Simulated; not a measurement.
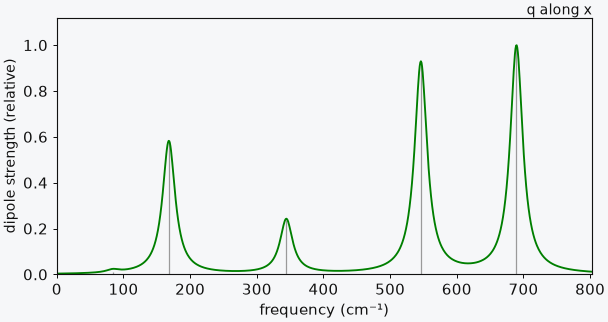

Plotted: polar optical modes, transverse and longitudinal, approaching the zone centre along x for ZrPbO₃, space group Pm-3m (No. 221) (cell built by us, not taken from a database). Lines are broadened by Lorentzians of 23 cm⁻¹ full width; the spectrum is scaled to its strongest line. Modes with imaginary frequency are left out of the spectrum.

Structure:
```xyz
5
Lattice="4.1599 0.0000 0.0000 0.0000 4.1599 0.0000 0.0000 0.0000 4.1599" Properties=species:S:1:pos:R:3 pbc="T T T"
Pb    0.0000    0.0000    0.0000
Zr    2.0800    2.0800    2.0800
O     2.0800    2.0800    0.0000
O     2.0800    0.0000    2.0800
O     0.0000    2.0800    2.0800
```

Computed with an electronic-structure code: optical phonons of an insulator on the approach to the zone centre along x, y and z with the field of polar modes, imaginary frequencies are negative; plane waves with PAW datasets. Level: r2SCAN, no spin polarisation.

- wave cutoff: 500 eV
- k mesh: 6×6×6
- occupations: fixed
- pressure: 0 GPa

> Which of the stronger lines are transverse and which longitudinal?

The transverse (TO, twofold) lines lie at 168.1 and 546.1 and the longitudinal (LO) ones at 344.3 and 689.5 cm⁻¹, the same along x, y and z by the cubic symmetry.

Limits of the calculation: response not fully shown to be converged on the k mesh.

The computed values:

| at | frequency (cm⁻¹) | degeneracy | dipole strength ((D/Å)²/amu) |
| --- | --- | --- | --- |
| x | −134.8 | 2 | 48.3 |
| x | 83.9 | 1 | 0.622 |
| x | 103.8 | 3 | 0 |
| x | 168.1 | 2 | 28.5 |
| x | 344.3 | 1 | 11.6 |
| x | 546.1 | 2 | 45.2 |
| x | 689.5 | 1 | 48.8 |

Time and hardware: the r2SCAN phonon run behind this took 3.9 min (wall time) on 2 threads of Arm Neoverse V1, with a peak memory of 2.5 GiB. The command was `dft run input.yaml --threads 2 --pin off --max-ram 7168MiB --backend cpu --events-out ev --progress --plain --runs-dir out`. The host was shared, so the time is rough. The program was a development build.
